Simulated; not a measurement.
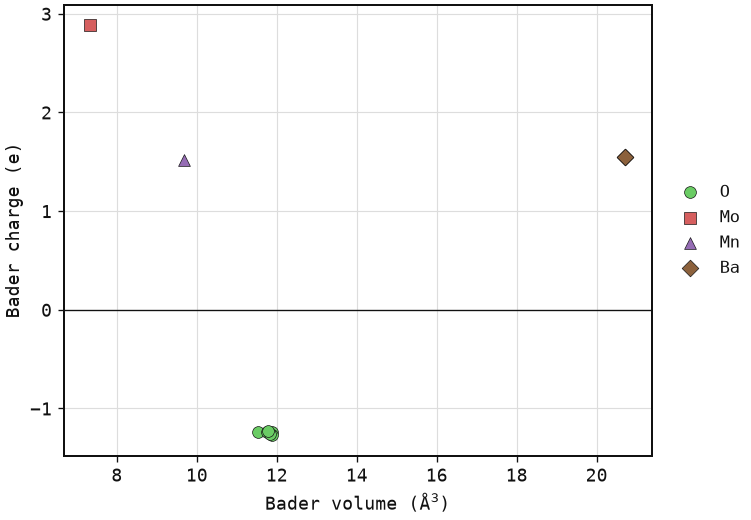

Bader charges of the atoms (positive: electrons lost), against the volumes of their basins.

System: Ba$_{2}$MnMoO$_{6}$ (defect cell), 10 atoms in the cell; a = 5.64 Å, b = 5.86 Å, c = 5.79 Å, α = 59.81°, β = 57.29°, γ = 57.14°.

DFT with PBE, PAW plane waves, Ueff = 6.55 eV on Mn d; Ueff = 2.86 eV on Mo d, spin-polarised, 4×4×4 k mesh, Fermi-Dirac smearing of 0.1 eV.

> What are the charges by element?

The Bader charges are Mo +2.88 e, Ba +1.54 e, Mn +1.52 e and O −1.25 e. Summed over the cell, Ba gives up most (3.1 e) and O takes most (7.5 e).

> Which atoms take the most room?

Ba has the largest basins, 20.7 Å³ on average, and Mo the smallest, 7.3 Å³.

The atoms aren't at rest in this cell (largest force 4.7 eV/Å), so the relaxed material can differ.

Time and hardware: the run behind this (10 atoms in its input) needed 76 s of wall time on 2 threads (processor not recorded). The program was a development build.
